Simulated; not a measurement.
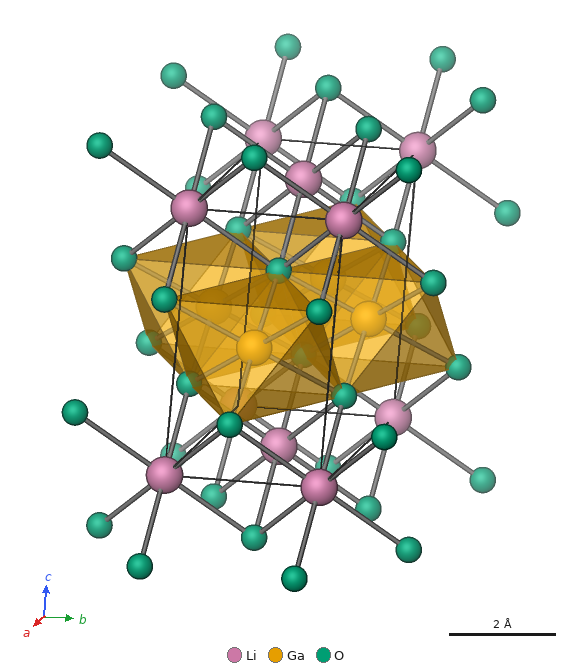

The image is a polyhedral drawing of a crystal, viewed slightly off an axis. The conventional unit cell is drawn as a box. Some atoms of the next cells are drawn as well.

LiGaO₂, space group C2/m (No. 12), a = 5.036 Å, b = 3.052 Å, c = 5.087 Å, α = 90.00°, β = 109.27°, γ = 90.00°. The structure comes from a structure type filled with these elements by a generator (whether the compound takes this form wasn't checked). The cell was then strained or its atoms displaced on purpose. A calculation with the program used it as input.

This one geometry was computed with an electronic-structure code (DFT, plane waves, PAW) at three levels of theory: r2SCAN, PBE and HSE06. It was relaxed with r2SCAN and then strained.

### Which level gives the highest pressure at this volume, and what does that say about its equilibrium volume?

Highest: PBE (0.0 GPa), which points to the largest equilibrium volume. Lowest, with the smallest volume: r2SCAN (-7.2 GPa) and HSE06 (-7.7 GPa). Levels within 0.5 GPa of each other can't be told apart.

### How does the band gap change with the level of theory?

PBE: a gap of 3.56 eV, indirect; r2SCAN: a gap of 4.24 eV, indirect; HSE06: a gap of 5.27 eV, indirect.

### Collect the results in a table.

| level | cutoff (eV) | k-mesh of the run's cell | gap (eV) | pressure (GPa) |
| --- | --- | --- | --- | --- |
| r2SCAN | 500 | 10×10×10 | 4.24 | -7.2 |
| PBE | 420 | 10×10×10 | 3.56 | 0.0 |
| HSE06 | 420 | 8×8×8 | 5.27 | -7.7 |

Gaps are taken on the k-mesh or band path of each run.

Wall-clock times with 4 atoms in the input: PBE single point, 3.8 s; r2SCAN single point, 8.2 s; HSE06 single point, 3.2 min. They ran on 4 threads of Arm Neoverse V1. Launch command: `dft run input.yaml --threads 4 --pin off --max-ram 3686MiB --backend cpu --events-out ev --progress --plain --runs-dir out`. The times give a sense of scale, and aren't a controlled comparison. The hosts were shared, and the program was a development build.
